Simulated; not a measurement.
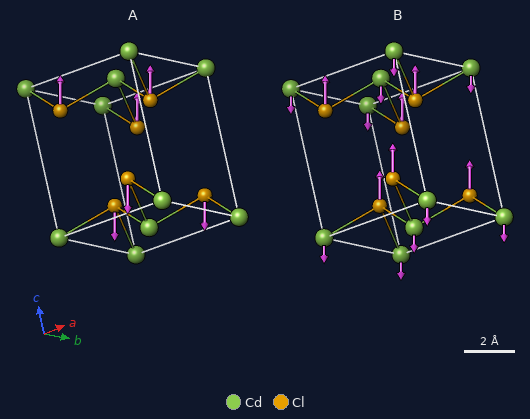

Modes of crystalline CdCl$_{2}$ (a generated structure), space group C2/m (No. 12), at the zone centre. The pink arrows are the displacements of the atoms (eigenvector over the root of the mass), of arbitrary overall length and sign. Style: ball-and-stick. Shown: the conventional cell (2 times the calculation's cell), from a free direction. Lengths and directions refer to the drawn axes.

Computed with DFT PBE, scalar-relativistic, plane waves, PAW.

Frequencies are those without the non-analytic (LO–TO) term.

Question: Which are infrared-active and which Raman-active?

Answer: A is A_g, Raman-active by symmetry (205 cm⁻¹). B is B_u, infrared-active by symmetry (201 cm⁻¹). The crystal has a centre of inversion, so no mode is both.

Run time: the PBE phonon run behind this took 9.6 min of wall time on one thread of Arm Neoverse V1, with a peak memory of 1.1 GiB. The host was shared, and the program was a development build.
